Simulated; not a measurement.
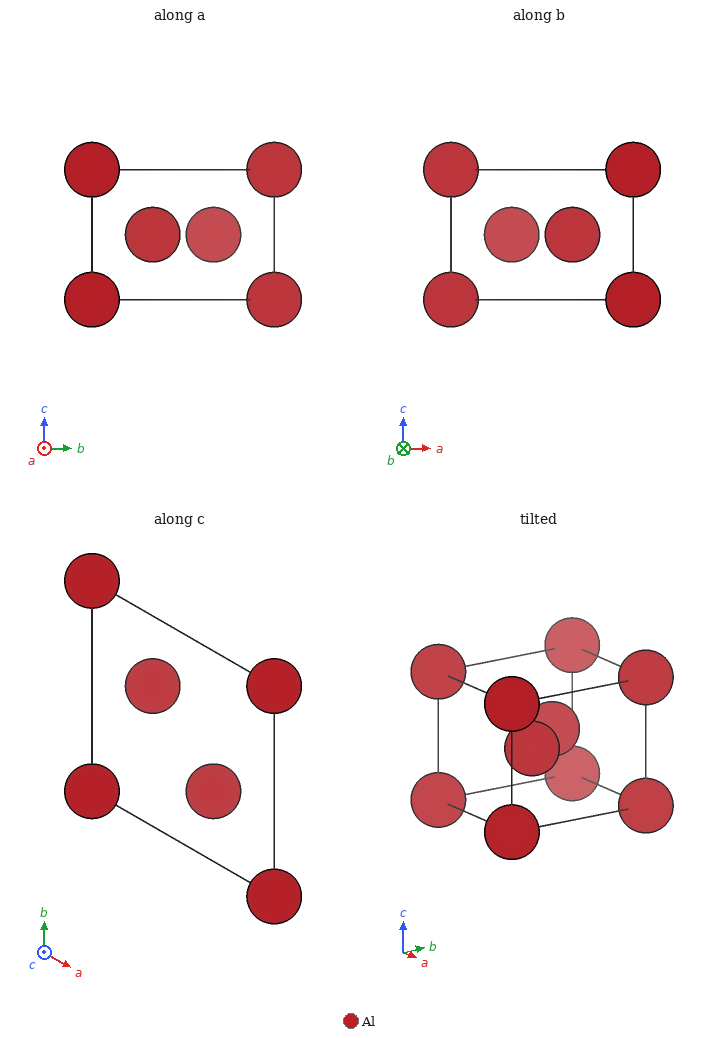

Crystal structure, spheres-only style, seen along the a axis, along the b axis, along the c axis and slightly off an axis. The conventional unit cell is drawn as a box.

Lattice parameters: a = 4.554 Å, b = 4.554 Å, c = 2.813 Å, α = 90.00°, β = 90.00°, γ = 120.00°. Put a along x and b in the xy plane.

**Convert the drawing into a POSCAR file.**

```
Al
1.0
     4.554    0.000    0.000
    -2.277    3.944    0.000
     0.000    0.000    2.813
Al
3
Direct
  0.0000 0.0000 0.0000
  0.3333 0.6667 0.5000
  0.6667 0.3333 0.5000
```

The model was built from a structure type filled with this element by a generator (whether the element takes this form wasn't checked). Earlier steps of the study may have refined or changed the cell and positions. A calculation with the program used it as input.

Time and hardware: the PBEsol equation of state behind this (3 atoms in its input) needed 1.5 s of wall time on 2 threads (processor not recorded). The program was a development build.
